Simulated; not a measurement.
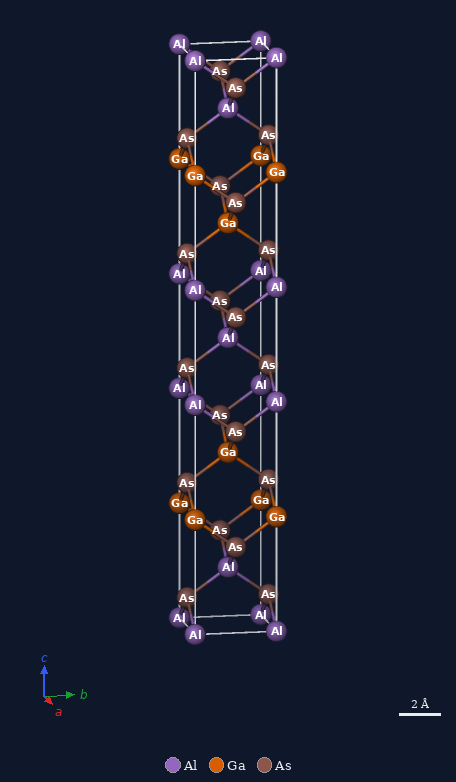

The structure as given in the input (ball-and-stick view of the cell 2 times as large as that of the calculation, set on its symmetry axes, seen slightly off an axis). An atom can appear more than once, as a periodic image. Near neighbours in the periodic cell (some may lie outside the picture): Al has 4 As at 2.48 Å; Ga has 4 As at 2.49 Å; As has 2 Al at 2.48 Å and 2 Ga at 2.49 Å; As has 4 Ga at 2.49 Å; As has 4 Al at 2.48 Å.

## Al₃Ga₂As₅: band-structure calculation

System: Al₃Ga₂As₅ (I-4m2, 10 atoms in the cell).
Method: DFT PBE, scalar-relativistic, plane waves, PAW, no spin polarisation.

The structure was made by a generator, so it may or may not be a known phase. Figures and captions count atoms from 1; the log counts them from 0 in places.

### Log
```
basis.fft_grid_basis auto: the FFT boxes are laid along the combinations [[1, -1, 0], [0, 1, 0], [1, 0, 1]] of the cell's own vectors, 5.735, 14.623 and 4.055 Å long. The dense box has 40×100×30 points. Along the cell's own vectors, as sized, it would have 100×100×100, 8.33 times as many. Of the 8 symmetry operations that the crystal satisfies within crystal.symmetry.tolerance (time reversal apart; of a slab, those that keep its plane) the dense box along the cell's own vectors carries 8, and the one as laid loses 7 of those. basis.fft_grid_basis: typed keeps the cell's own vectors: state it where this run's energies or levels are differenced outside the engine with another run's, or held beside a run that keeps those vectors. Those combinations have planes normal to reciprocal vector 3, as the cell's own vectors have. Each planar average written beside output.write_density, output.write_potential has a row for each plane of the box: 30. The volumetric files lie along those combinations, not along the cell's own vectors: a cube or XSF file states them, and fields.json those of NumPy files.
scf.n_extra_bands = 25 over 55 filled bands (N_el = 110.0): the run solves 80 bands
Engine: dft, aarch64-unknown-linux-gnu
Pseudopotentials: kind: paw
Pseudopotential: Al, paw, valence charge 3, recommended cutoff 420 eV (normal), Al.paw
Pseudopotential: Ga, paw, valence charge 13, recommended cutoff 420 eV (normal), Ga.paw
Pseudopotential: As, paw, valence charge 15, recommended cutoff 420 eV (normal), As.paw
Functional definition: PBE
  parameter kappa = 0.804
  parameter beta = 0.06672455060314922
  exchange = pbe_x(kappa = kappa, mu = beta*pi^2/3)
  correlation = pbe_c(beta = beta)
Crystal: 10 atoms, lattice volume = 235.803 Å³
Basis set: ecut = 420 eV, 4643 PW (Γ), FFT grids on a1−a2, a2, a1+a3, exchange–correlation on 80×200×60 points (8 copies of the dense FFT grid, shifted against one another)
Bands: 80, of which v1, the nominal top of the filled ones, is band 55 counted from 1 (54 counted from 0)
Symmetry: 8 space group operations
Space group: I-4m2 (ITA 119), of the structure as read, at distance tolerance 6.2e-5 Å
k-points: 102 of 1000 (time reversal used)
Non-local potential: Al, projectors of the file, l = 0: 2, l = 1: 2, l = 2: 1
Non-local potential: Ga, projectors of the file, l = 0: 2, l = 1: 2, l = 2: 3, l = 3: 1
Non-local potential: As, projectors of the file, l = 0: 2, l = 1: 2, l = 2: 3, l = 3: 1
PAW form: soft (Blöchl's): semilocal exchange-correlation on the pseudo side does not see the compensation charge
PAW one-centre angular grid: Al, 110 points (default); XC on 64 Gauss nodes
PAW one-centre angular grid: Ga, 590 points (default); XC on 64 Gauss nodes
PAW one-centre angular grid: As, 590 points (default); XC on 64 Gauss nodes
Initial density: superposition of atomic densities (neutral atoms: chi_scale 0, normalization atom), corrected by the library's trained network
Initial wavefunctions: pseudopotential atomic-orbital guess
Functional: x = pbe(κ = 0.804, μ = 0.2195149727645171), c = pbe(β = 0.06672455060314922)
SCF iter   1: F=—  HF=-33463.556933 eV  |F-HF|=—  |Δ(HF+E_count)|=         —  Δρ=1.83e-3  dr2=1.62e-2  ethr=1.77e-3  ⟨swp⟩=6.0  Hψ=32846  notcnv=0  defer=397
preconditioner: auto → Resta (q_TF=auto, 2.403 Å⁻¹)  ε∞=2.8  [insulator: Δε(μ)=1.033 eV  Ē_g=13.783 eV  σ=0.020 eV  W_gap=1.00  n_scr=62 (ndim 8)  ℏωp=18.7 eV  f_vac=0.037  D(μ)=0.00/eV (n_scr^D=0)  ε∞_Penn≈2.8]
SCF iter   2: F=—  HF=-33463.551459 eV  |F-HF|=—  |Δ(HF+E_count)|=   5.47e-3  Δρ=9.04e-4  dr2=3.32e-3  ethr=1.47e-5  ⟨swp⟩=2.0  Hψ=13054  notcnv=0  defer=1939
SCF iter   3: F=—  HF=-33463.551295 eV  |F-HF|=—  |Δ(HF+E_count)|=   1.64e-4  Δρ=4.43e-4  dr2=7.26e-4  ethr=3.02e-6  ⟨swp⟩=2.0  Hψ=9789  notcnv=0  defer=1939
SCF iter   4: F=—  HF=-33463.551129 eV  |F-HF|=—  |Δ(HF+E_count)|=   1.66e-4  Δρ=1.57e-4  dr2=9.05e-5  ethr=6.60e-7  ⟨swp⟩=2.0  Hψ=9281  notcnv=0  defer=1939
SCF iter   5: F=—  HF=-33463.551303 eV  |F-HF|=—  |Δ(HF+E_count)|=   1.74e-4  Δρ=4.10e-5  dr2=4.58e-6  ethr=8.22e-8  ⟨swp⟩=2.9  Hψ=11699  notcnv=0  defer=1939
SCF iter   6: F=—  HF=-33463.551311 eV  |F-HF|=—  |Δ(HF+E_count)|=   8.01e-6  Δρ=1.81e-5  dr2=1.35e-6  ethr=4.16e-9  ⟨swp⟩=2.0  Hψ=11831  notcnv=0  defer=1939
SCF iter   7: F=—  HF=-33463.551310 eV  |F-HF|=—  |Δ(HF+E_count)|=   8.38e-7  Δρ=6.66e-6  dr2=1.22e-7  ethr=1.23e-9  ⟨swp⟩=2.0  Hψ=11831  notcnv=0  defer=1939
SCF iter   8: F=-33463.551311 eV  HF=-33463.551311 eV  |F-HF|=1.06e-7  |Δ(HF+E_count)|=   2.85e-7  Δρ=3.27e-6  dr2=9.59e-8  ethr=9.09e-11  ⟨swp⟩=14.3  Hψ=56687  notcnv=0
SCF 1 converged in 8 iterations: F = -33463.551311 eV  dr2 = 9.59e-8
  greatest PAW one-centre occupation: 0.999 electrons in one spin orbital (limit 2), on the As atom at site 6 (counted from 0), in its partial waves of l = 2
NSCF: frozen V_eff on 130 k-points
NSCF: frozen V_eff on 288 k-points
SCF converged after 8 iterations
Free energy (F): -33463.551311 eV
Harris-Foulkes:  -33463.551311 eV  (|F-HF|=1.06e-7)
Internal energy: -33463.551311 eV  (E = F + TS)
E sigma→0 (E₀):  -33463.551311 eV
Fermi energy:    7.148563 eV
--- Per-component energies (eV) ---
  E_band       = -1486.215135
  E_kinetic    = 813.651537
  E_local      = -16549.901410  (includes V_loc(G=0)·N_el)
  E_nonlocal   = -2471.426297
  E_hartree    = 8497.824448
  E_xc         = -651.496060
  E_vxc        = -596.656908  (∫ρ·V_xc dr)
  E_paw        = -14558.232169  (= ΣΔE_a)
  E_vpaw       = 322.489589  (= ΣTr[D̂ρ^β])
  E_aug_tail   = -0.000213  (compensation charges beyond the density's cutoff)
  E_ewald      = -8543.971147
  E_smearing   = -0.000000  (= −TS)
  E_closure    = -0.000000  (closes the sum)
  Σ components = -33463.551311   (vs F -33463.551311, Δ=0.00e0)
--- Forces (eV/Å), atoms counted from 1 ---
  atom   1  Al     0.00000000     0.00000000     0.00000000
  atom   2  Al     0.00000000     0.00000000     0.00079742
  atom   3  Al     0.00000000     0.00000000    -0.00079742
  atom   4  Ga     0.00000000     0.00000000     0.00013021
  atom   5  Ga     0.00000000     0.00000000    -0.00013021
  atom   6  As    -0.00000000     0.00000000     0.00191101
  atom   7  As     0.00000000    -0.00000000     0.00000000
  atom   8  As     0.00000000     0.00000000    -0.00191101
  atom   9  As    -0.00000000     0.00000000     0.00030391
  atom  10  As    -0.00000000     0.00000000    -0.00030391
  max |Σ_I F_I| component: 2.52e-17 eV/Å
--- Stress (GPa, compression-positive) ---
        0.020148       0.000000      -0.000000
        0.000000       0.020148       0.000000
       -0.000000      -0.000000      -0.027833
  P = ⅓ Tr σ = 0.0042 GPa (0.042 kbar)
--- Band table (eV; the first three rows and the last of 102) ---
  k-point 0: bands = ["-28.2176", "-28.2162", "-28.2162", "-28.2088", "-28.2088", "-28.0795", "-28.0795", "-28.0788", "-28.0788", "-28.0581", "-28.0581", "-28.0545", "-28.0545", "-28.0481", "-28.0481", "-27.9459", "-27.9455", "-27.9453", "-27.9453", "-27.9445", "-27.9445", "-27.9368", "-27.9366", "-27.9358", "-27.9354", "-7.9255", "-7.8779", "-7.8417", "-7.8417", "-7.8206", "-7.8206", "-7.7992", "-7.7887", "-7.7817", "-7.7764", "-5.3810", "-4.8381", "-4.7997", "-3.6899", "-3.5727", "0.9651", "1.5449", "3.6890", "3.9298", "4.4702", "4.4702", "4.5181", "4.5181", "5.5230", "5.5230", "5.5545", "5.5545", "6.6023", "6.6271", "6.6271", "7.6697", "8.1072", "8.4172", "8.8693", "8.9909", "9.3622", "9.4328", "10.1551", "10.2018", "10.6377", "10.6377", "10.6425", "12.3957", "12.3957", "12.5173", "12.5173", "13.4917", "13.5999", "14.7854", "15.4107", "15.4107", "15.5922", "15.7603", "15.7603", "15.9785"]
  k-point 1: bands = ["-28.2174", "-28.2162", "-28.2162", "-28.2088", "-28.2087", "-28.0796", "-28.0796", "-28.0787", "-28.0787", "-28.0581", "-28.0581", "-28.0546", "-28.0546", "-28.0480", "-28.0480", "-27.9457", "-27.9454", "-27.9453", "-27.9452", "-27.9446", "-27.9445", "-27.9368", "-27.9366", "-27.9358", "-27.9355", "-7.9229", "-7.8755", "-7.8490", "-7.8403", "-7.8238", "-7.8224", "-7.7966", "-7.7878", "-7.7826", "-7.7780", "-5.2444", "-4.7246", "-4.6860", "-3.6476", "-3.5294", "0.9372", "1.5367", "3.1928", "3.4007", "4.0895", "4.1163", "4.3648", "4.4136", "5.0824", "5.1325", "5.3514", "5.8774", "5.9559", "6.2495", "6.2615", "8.8012", "8.8244", "9.1188", "9.4563", "9.6526", "9.9214", "10.0867", "10.1573", "10.1864", "10.2637", "11.1853", "11.1930", "12.0701", "12.1316", "12.1984", "12.2392", "13.7110", "13.8637", "14.0682", "14.2205", "14.6324", "15.4507", "15.5589", "15.6168", "16.0302"]
  k-point 2: bands = ["-28.2170", "-28.2163", "-28.2163", "-28.2089", "-28.2085", "-28.0797", "-28.0796", "-28.0784", "-28.0784", "-28.0582", "-28.0582", "-28.0546", "-28.0546", "-28.0477", "-28.0477", "-27.9455", "-27.9452", "-27.9451", "-27.9449", "-27.9449", "-27.9445", "-27.9366", "-27.9364", "-27.9359", "-27.9357", "-7.9201", "-7.8715", "-7.8643", "-7.8352", "-7.8281", "-7.8244", "-7.7914", "-7.7878", "-7.7835", "-7.7820", "-4.8513", "-4.4045", "-4.3664", "-3.5452", "-3.4275", "0.8380", "1.4757", "2.3547", "2.5748", "3.4674", "3.4733", "3.8241", "4.3185", "4.3564", "4.3640", "4.3909", "5.5383", "5.5498", "6.0019", "6.0185", "9.1919", "9.6726", "9.7849", "10.2890", "10.3099", "10.7198", "10.9463", "11.1945", "11.5250", "11.5858", "11.6872", "11.6967", "11.7743", "11.7957", "12.2944", "12.3055", "12.4621", "12.4786", "13.4041", "14.0579", "14.3987", "14.7447", "14.8135", "15.5689", "15.7777"]
  k-point 101: bands = ["-28.2176", "-28.2162", "-28.2162", "-28.2088", "-28.2088", "-28.0795", "-28.0795", "-28.0788", "-28.0788", "-28.0581", "-28.0581", "-28.0545", "-28.0545", "-28.0481", "-28.0481", "-27.9459", "-27.9455", "-27.9453", "-27.9453", "-27.9445", "-27.9445", "-27.9368", "-27.9366", "-27.9358", "-27.9354", "-7.9255", "-7.8779", "-7.8417", "-7.8417", "-7.8206", "-7.8206", "-7.7992", "-7.7887", "-7.7817", "-7.7764", "-5.3208", "-5.1235", "-4.2813", "-4.2203", "-3.3213", "0.7132", "2.3684", "2.4793", "4.3501", "4.3501", "4.8870", "4.8870", "4.9325", "4.9325", "5.1384", "5.5886", "6.1307", "6.1307", "6.3703", "6.3703", "8.0761", "8.5099", "8.5747", "8.7492", "8.8729", "9.2487", "9.7430", "9.7687", "10.2083", "10.2206", "11.1100", "11.1100", "11.2765", "11.2765", "13.9323", "13.9323", "14.0402", "14.0402", "14.2585", "14.4623", "14.6961", "14.9381", "15.4304", "15.6044", "15.7714"]
--- Löwdin populations: 10 sites ---
  site symbol       q [e]
     0     Al      2.6098
     1     Al      2.6168
     2     Al      2.6168
     3     Ga     12.9351
     4     Ga     12.9351
     5     As     15.1796
     6     As     15.0145
     7     As     15.1796
     8     As     15.3396
     9     As     15.3396
  spilling = 0.002123 (of n_electrons = 110.000000)
--- Bader charges: 10 sites ---
  site symbol  charge [e]  shift [e]
     0     Al      1.9450     0.0013
     1     Al      1.9438     0.0012
     2     Al      1.9438     0.0012
     3     Ga      0.6822     0.0000
     4     Ga      0.6822     0.0000
     5     As     -1.3174     0.0005
     6     As     -0.6745     0.0000
     7     As     -1.3174     0.0005
     8     As     -1.9438     0.0013
     9     As     -1.9438     0.0013
  estimated error of the sums over rays = 3.8e-4 e
```

### File populations.tsv
```
# site	symbol	l	j	q
# orbitals = lowdin
# n_electrons = 110.000000
# spilling = 0.002123
0	Al	0_3S	-	0.902788
0	Al	1_3P	-	1.707016
1	Al	0_3S	-	0.905830
1	Al	1_3P	-	1.710972
2	Al	0_3S	-	0.905830
2	Al	1_3P	-	1.710972
3	Ga	0_4S	-	1.144889
3	Ga	1_4P	-	1.801304
3	Ga	2_3D	-	9.988878
4	Ga	0_4S	-	1.144889
4	Ga	1_4P	-	1.801304
4	Ga	2_3D	-	9.988878
5	As	0_4S	-	1.481167
5	As	1_4P	-	3.701495
5	As	2_3D	-	9.996929
6	As	0_4S	-	1.486444
6	As	1_4P	-	3.530860
6	As	2_3D	-	9.997205
7	As	0_4S	-	1.481167
7	As	1_4P	-	3.701495
7	As	2_3D	-	9.996929
8	As	0_4S	-	1.476040
8	As	1_4P	-	3.866921
8	As	2_3D	-	9.996643
9	As	0_4S	-	1.476040
9	As	1_4P	-	3.866921
9	As	2_3D	-	9.996643
```

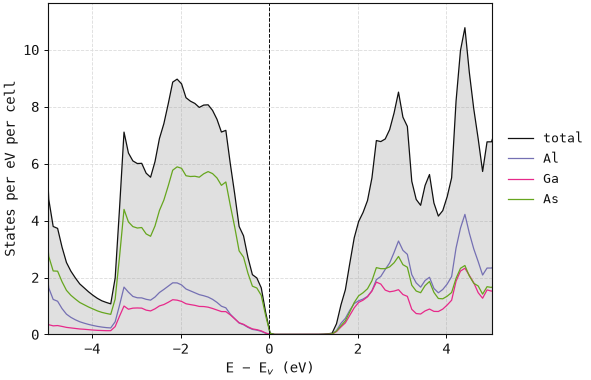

Density of states (projected on Löwdin-orthogonalised atomic shells), with energies from the valence-band top. There is a gap of 1.04 eV on the k-point mesh.

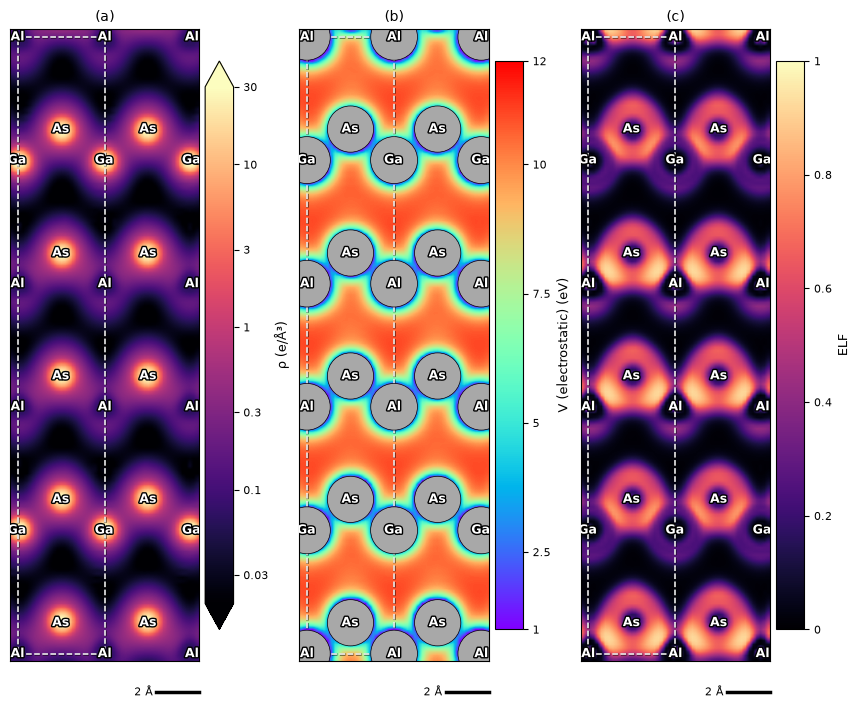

(a) valence pseudo-density; (b) electrostatic potential energy of an electron; (c) ELF on the (010) plane of the conventional cell. Grey discs, where drawn, cover atomic cores. Al–As (2.48 Å): ρ at the midpoint is about 0.46 e/Å³; the ELF peaks at about 0.90 between the atoms (localised, shared-pair bonding). Ga–As (2.49 Å): the density is about 0.47 e/Å³ at the midpoint; the ELF peaks at about 0.80 between the atoms (localised, shared-pair bonding). Away from the nuclei the density in this plane falls to 0.004 e/Å³ at its lowest. Outside the cores the potential energy rises away from the atoms and is highest about 2.4 Å from the nearest atoms; outside the discs it spans about 10 eV, and its zero is arbitrary. The plotted fields are those of the smooth pseudo-waves, so they aren't physical inside the PAW spheres.

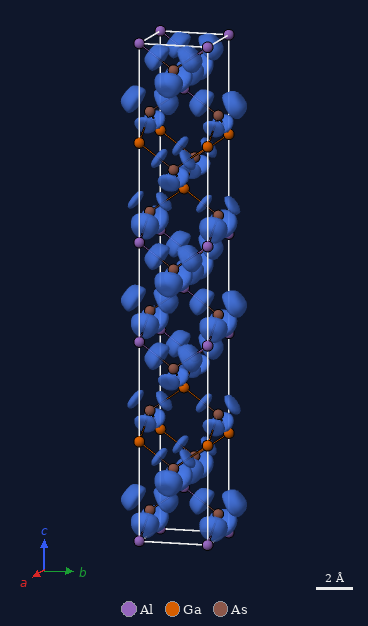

Isosurface of the electron localisation function at 0.7 (blue), seen slightly off an axis. Core shells and regions of very low density are left out. Sticks mark near contacts. The outline is the cell set on symmetry axes.

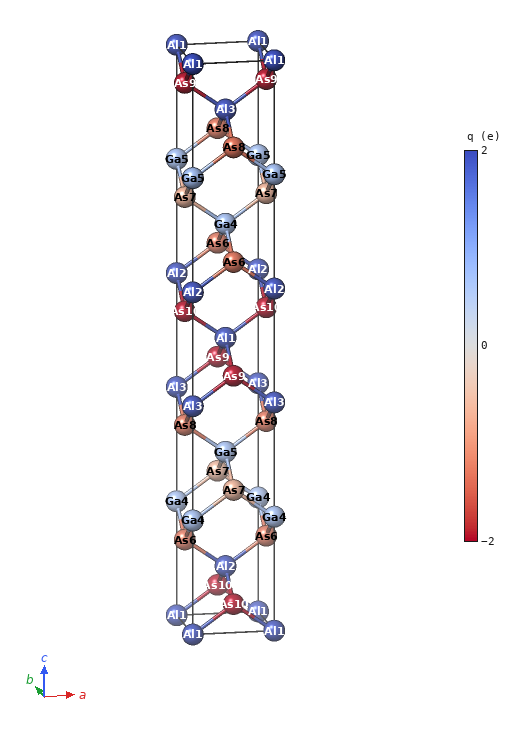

Bader charges, as the colour of each atom (ball-and-stick view of the cell 2 times as large as that of the calculation, set on its symmetry axes, seen slightly off an axis; atoms are numbered from 1 in the order of the input). By element: Al +1.94 to +1.95, Ga +0.68 and As −1.94 to −0.67 e.

The run was set up as follows.

### Input
```yaml
crystal:
  lattice:
    - [-2.027622, 2.027622, 14.3388692]
    - [2.027622, -2.027622, 14.3388692]
    - [2.027622, 2.027622, -14.3388692]
  atoms:
    - { symbol: Al, position: [0.0, 0.0, 0.0] }
    - { symbol: Al, position: [0.599806, 0.599806, 0.0] }
    - { symbol: Al, position: [0.400194, 0.400194, 0.0] }
    - { symbol: Ga, position: [0.19987, 0.19987, 0.0] }
    - { symbol: Ga, position: [0.80013, 0.80013, 0.0] }
    - { symbol: As, position: [0.649533, 0.149533, 0.5] }
    - { symbol: As, position: [0.25, 0.75, 0.5] }
    - { symbol: As, position: [0.850467, 0.350467, 0.5] }
    - { symbol: As, position: [0.450091, 0.950091, 0.5] }
    - { symbol: As, position: [0.049909, 0.549909, 0.5] }
basis:
  ecutwfc: 420
kpoints:
  mp_grid: { grid: [10, 10, 10] }
  band_path:
    path:
      - [[0.0, 0.0, 0.0], [0.0, 0.0, 0.5], [0.25, 0.25, 0.25], [0.0, 0.5, 0.0], [0.0, 0.0, 0.0], [0.5, 0.5, -0.5], [0.25499901, 0.74500099, -0.25499901]]
      - [[-0.25499901, 0.25499901, 0.25499901], [0.0, 0.0, 0.0]]
      - [[0.0, 0.0, 0.5], [-0.00999802, 0.00999802, 0.5]]
      - [[0.5, 0.5, -0.00999802], [0.5, 0.5, -0.5]]
    npoints: 14
hamiltonian:
  xc: pbe
scf:
  occupations: { method: gaussian, width: 0.02 }
  n_extra_bands: 25
output:
  forces: true
  stress: true
  eigenvalues: true
  populations: true
  dos: { projected: true, de: 0.02, nscf_kmesh: { grid: [15, 15, 15] } }
  bader: true
  write_density: true
  write_potential: true
  elf: true
  volumetric_format: npy
```

Launch command:
```bash
dft run input.yaml --threads 4 --pin off --max-ram 8192MiB --backend cpu --events-out ev --progress --plain --runs-dir out
```

### Results in brief

```json
{"quantity": "outcome", "value": "converged"}
{"quantity": "space group (tolerance 0.01 Å)", "value": "I-4m2 (119)"}
{"quantity": "electrons treated", "value": "110"}
{"quantity": "free energy", "value": "−33463.5513 eV"}
{"quantity": "Fermi energy", "value": "7.149 eV"}
{"quantity": "gap on the k-point mesh", "value": "1.04 eV"}
{"quantity": "gap on the band path", "value": "1.04 eV"}
{"quantity": "pressure", "value": "0.00 GPa"}
{"quantity": "largest force (length of the vector)", "value": "0.002 eV/Å"}
{"quantity": "hardware", "value": "4 threads of Arm Neoverse V2, 240 GiB of memory available, shared host"}
{"quantity": "wall time", "value": "5.3 min (CPU time 21 min)"}
{"quantity": "peak memory", "value": "3.2 GiB"}
```
